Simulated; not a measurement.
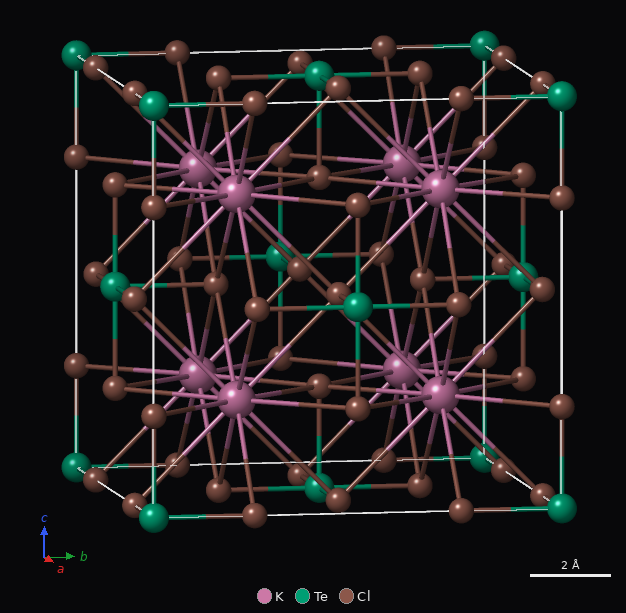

Structure drawing (ball-and-stick), viewed slightly off an axis. Lines trace the edges of the conventional unit cell. Cell: a = 10.51 Å, b = 10.51 Å, c = 10.51 Å, α = 90.00°, β = 90.00°, γ = 90.00°.

Provenance: a generated cell, made by putting these elements into a known structure type (the compound may or may not exist in this form); not relaxed. The program was used for an electronic-structure calculation on it.

Question: What structure is drawn here?

Answer: It has the composition K2TeCl6. It belongs to space group Fm-3m (No. 225) and has a face-centred cubic lattice. There are 36 atoms in the cell: 8 K, 4 Te, 24 Cl. About every K there are twelve Cl in a cuboctahedral arrangement at about 3.7 Å. Around each Te lie six Cl in an octahedral arrangement at about 2.6 Å. The neighbours of Cl are four K and one Te in a distorted square pyramidal arrangement (about 3.7 Å to K, 2.6 Å to Te). With all bonds counted the structure is a three-dimensional framework. Leaving out the bonds to K, what remains is separate TeCl6 groups.

Electronic-structure method: DFT, PAW plane waves, r2SCAN. Parameters: wavefunction cutoff 500 eV, k-points about 0.26 Å⁻¹ apart, Fermi-Dirac smearing of 0.019 eV, no spin polarisation.

Question: Is it conducting or gapped at this level?

Answer: A semiconductor at this level, with a gap of 2.77 eV on the k-mesh.

Question: List the Bader charges.

Answer: K +0.92 e; Te +1.77 e; Cl -0.60 e.

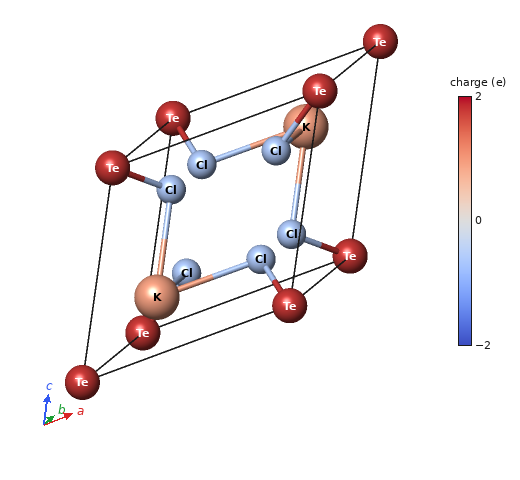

The atoms coloured by those charges. The run's cell of 9 atoms is drawn, so axes and origin can differ from the first picture.

Question: Is this an equilibrium geometry for the method given?

Answer: No. The largest force is 0.35 eV/Å, on Cl. The pressure is -1.9 GPa, so the cell would contract.

The run behind this (9 atoms in its input) took 84 s (wall time) on one thread (processor not recorded). The program was a development build.
